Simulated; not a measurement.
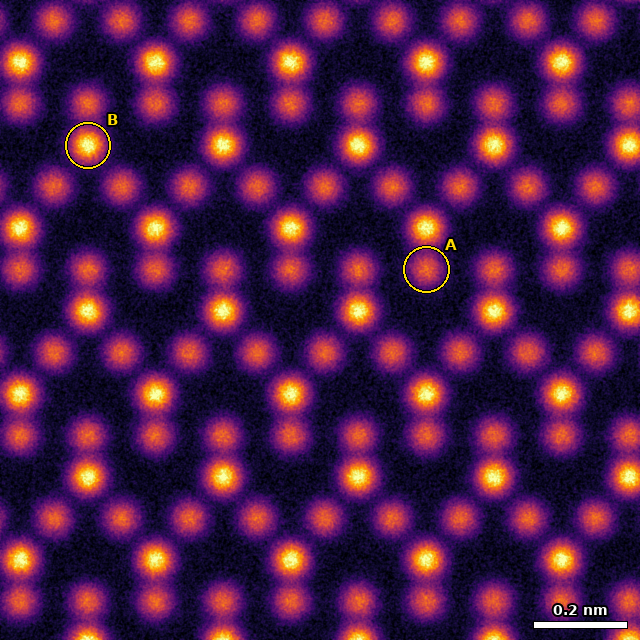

HAADF-like image of Si (Pm-3n, No. 223) along [211]. Simulation: incoherent imaging, intensity Z^1.6 per atom, probe width 0.53 Å, thin sample. The display is stretched by a gamma of 0.65; percentages refer to the linear signal. Shot noise was added. Model: the input geometry of an electronic-structure calculation (not necessarily at equilibrium); the starting structure was generated, so it need not be a known form of this composition.

```xyz
8
Lattice="5.1303 0.0000 0.0000 0.0000 5.1303 0.0000 0.0000 0.0000 5.1303" Properties=species:S:1:pos:R:3 pbc="T T T"
Si    0.0000    0.0000    0.0000
Si    2.5651    2.5651    2.5651
Si    1.2826    0.0000    2.5651
Si    3.8477    0.0000    2.5651
Si    2.5651    1.2826    0.0000
Si    2.5651    3.8477    0.0000
Si    0.0000    2.5651    1.2826
Si    0.0000    2.5651    3.8477
```

Assign the marked columns.

Answer. A: Si (1 Si per 12.57 Å along the beam; about 50 % of the brightest peak). B: Si (2 Si per 12.57 Å along the beam; the brightest kind). Brightness is counted from the darkest point of the image.

Timing: the calculation behind this (8 atoms in its input) took 1 s of wall time on 4 threads of Arm Neoverse V1, with a peak memory of 0.41 GiB. The command was `dft run input.yaml --threads 4 --pin off --max-ram 8192MiB --backend cpu --events-out ev --progress --plain --runs-dir out`. The host was shared with other jobs. The program was a development build.
